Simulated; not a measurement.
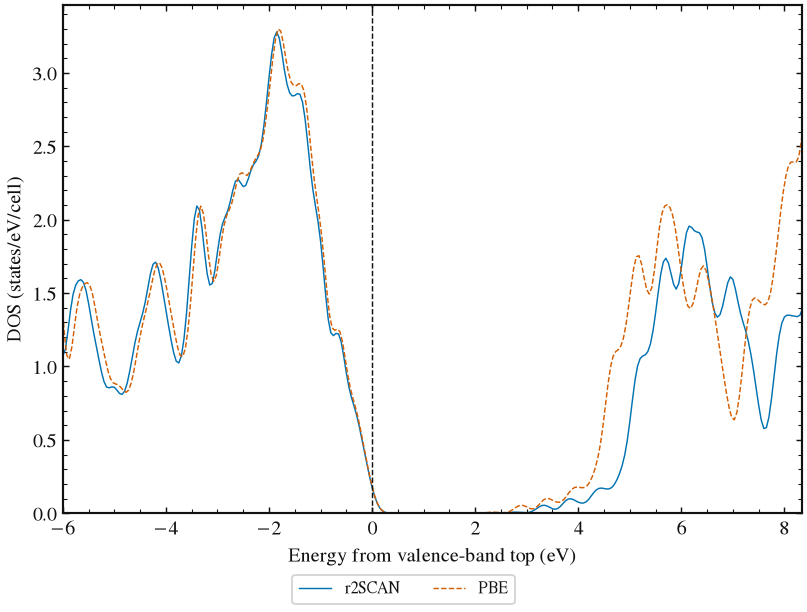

Total densities of states of GaN, space group P6_3mc (No. 186), 4 atoms in the cell, wurtzite type, hydrostatic strain −2.0%, by two methods on the same cell. The curves are built from the levels of the k mesh with Gaussians 0.3 eV wide, which also blur the band edges. Each is counted from its own valence-band top.

### How do the methods compare?

r2SCAN gives a gap of 2.77 eV and PBE gives a gap of 2.34 eV.

Settings. r2SCAN: DFT, r2SCAN, plane waves, PAW, no spin polarisation, 12×12×6 k mesh, 500 eV cutoff. PBE: DFT, PBE, plane waves, PAW, no spin polarisation, 12×12×6 k mesh, 420 eV cutoff, Fermi-Dirac smearing of 0.02 eV.

Timing: of two timed runs behind this (inputs of 4 atoms), the shorter needed 2.8 s of wall time and the longer 5.8 s, on 2 threads of AMD EPYC 7R13 (Zen 3). The hosts were shared with other jobs. The program was a development build.
